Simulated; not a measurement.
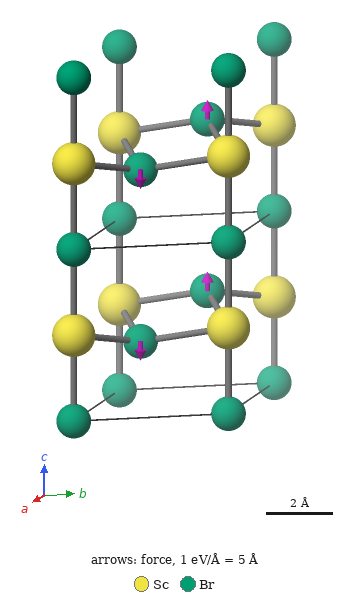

Starting geometry of crystalline ScBr3 (a generated structure, set up in P-3m1) with the computed forces as purple arrows. Style: ball-and-stick. Shown: the cell of the calculation, repeated 1 × 1 × 2 with one cell outlined, slightly off an axis.

Theory: DFT PBE, scalar-relativistic, plane waves, PAW. Settings: plane-wave cutoff 420 eV; k-point mesh 6 × 6 × 6; occupations gaussian; smearing width 0.02 eV; no spin polarisation; cell and atoms relaxed; force threshold 0.01 eV/Å; at most 80 steps.

> What follows when this structure is relaxed?

It isn't relaxed: the largest force vector, on Br atoms, is 0.12 eV/Å. Measured relative to the changing cell, the final displacements run against the starting forces (cosine between the two patterns −1.00). Over 5 accepted moves (6 points after the start) the energy falls by 14.3 meV per atom. The largest force component goes from 0.12 to 0.0002 eV/Å. Pressure: 2.43 GPa at the start and 0.00 GPa at the end. At 1 point the geometry stayed and the basis and grid were re-selected for the new cell (energy shift of 0.1 meV per atom at most each time). The largest moves relative to the cell, 0.040 Å, are those of Br atoms. Sc stays in place. Cell: a = b 4.873 → 5.024 Å (+3.1 %), c 5.373 → 5.338 Å (−0.6 %). Volume +5.6 %. Some distances before and after: Br–Sc 2.875 → 2.952 Å, Br–Sc 2.686 → 2.669 Å. The space group stays P-3m1 (No. 164). Cost: 34 s on 1 thread of Arm Neoverse V1, with other jobs on the host, peak memory 0.39 GiB.
